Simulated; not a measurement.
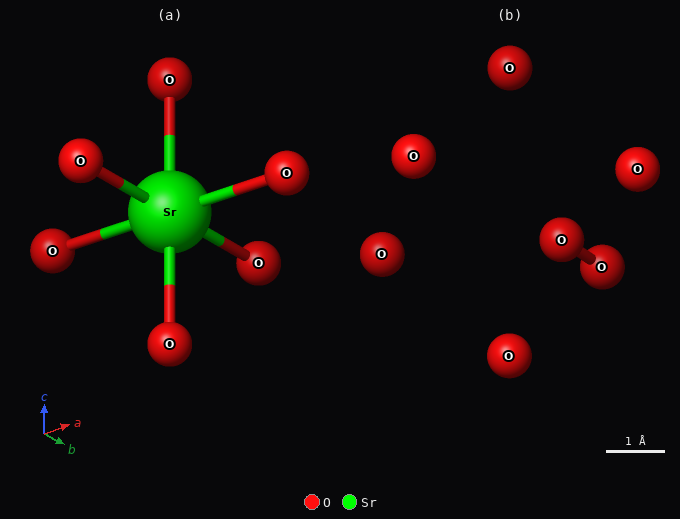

Left: perfect SrO. Right: the same region with one point defect, after relaxing the atoms in a supercell of 64 sites. A ball-and-stick model of the atoms within 3.3 Å of one point, seen from a free direction.

Level of theory: DFT, PBEsol, PAW, plane waves. (plane-wave cutoff 420 eV; k-point mesh 1 × 1 × 1; mesh shifted by (0.25, 0.25, 0.25); collinear spin) Fermi-Dirac smearing of 0.01 eV. A uniform background neutralises the charged cell. The axes drawn are those of the host's conventional cell.

Q: What kind of defect was made?

A: A strontium atom is replaced by oxygen.

The charge state of the cell is +3.

Q: What does the relaxation do around it?

A: In the host the Sr atom has 6 O at 2.56 Å; the O atom ends with 1 O at 1.35 Å. Of the host's atoms, an oxygen atom moves furthest from its site, by 0.23 Å. The O atom itself moves about 1.37 Å from where it was put, the exact value depending on how a shift of the host is counted. The cell's net moment is 1.00 μB.

Limits of the set-up: the cell is charged, on a uniform background, and energies carry no finite-size correction.

Timing: the PBEsol relaxation behind this (64 atoms in its input) took 52 s of wall time on one NVIDIA GB300 GPU, with 8 threads of Arm Neoverse V2. Launch command: `dft run in.yaml --threads 8 --pin off --max-ram 118750MiB --runs-dir r --events-out ev --progress --plain --backend cuda --devices 0,`. The machine was shared, so the time is rough. The program was a development build.
